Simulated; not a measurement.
System: BBr3, space group P6_3/m, 8 atoms in the cell, a structure borrowed from another compound.

```cif
data_structure
_symmetry_space_group_name_H-M 'P6_3/m'
_symmetry_Int_Tables_number 176
_cell_length_a 6.3187
_cell_length_b 6.3187
_cell_length_c 6.7340
_cell_angle_alpha 90.000
_cell_angle_beta 90.000
_cell_angle_gamma 120.000
_cell_volume 232.84
loop_
_atom_site_label
_atom_site_type_symbol
_atom_site_symmetry_multiplicity
_atom_site_Wyckoff_symbol
_atom_site_fract_x
_atom_site_fract_y
_atom_site_fract_z
_atom_site_occupancy
Br1 Br 6 h 0.03000 0.37000 0.25000 1
B1 B 2 c 0.33333 0.66667 0.25000 1
```

Computed with an electronic-structure code: DFT with r2SCAN, PAW plane waves, no spin polarisation, 5×5×4 k mesh.

Predict the main features of the band structure. The path is Γ–M–K–Γ–A–L–H–A–L–M–H.

The bands leave a gap. The gap along this path is 3.78 eV and indirect, from the valence-band top between M and K to the conduction-band bottom at Γ; the smallest direct gap is 4.23 eV, between Γ and A. The top valence band spans 0.5 eV and the lowest conduction band 0.6 eV. The direct gaps are 4.23 eV at Γ, 4.41 eV at K and 4.47 eV at A.

The structure was built from a prototype or by substitution, so it need not be a known phase.

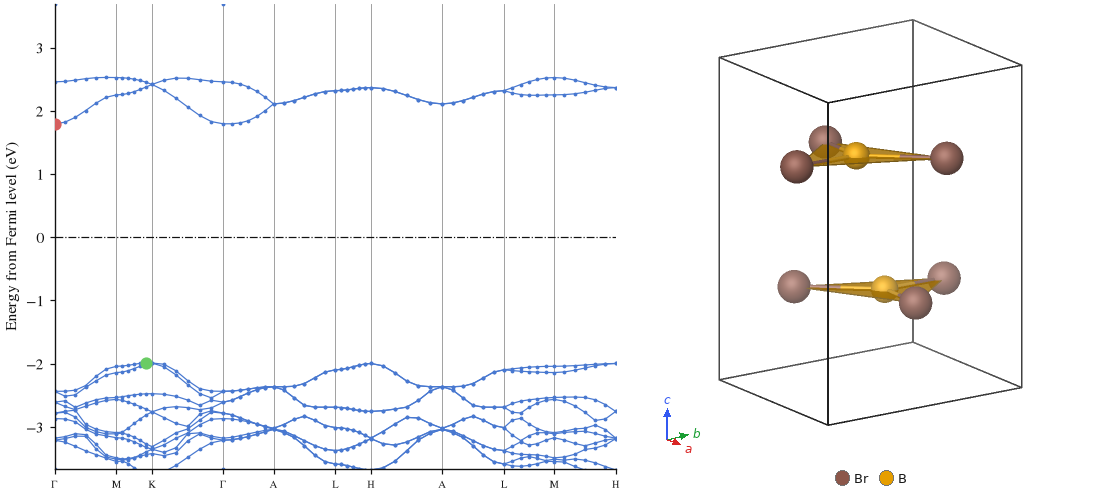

Band structure, beside the structure. Energies are counted from the Fermi level. The path runs straight from each named point to the next. The path has few k points, so lines between them are rough.

Run time: the run behind this (8 atoms in its input) took 3.3 min of wall time on one thread (processor not recorded). The program was a development build.
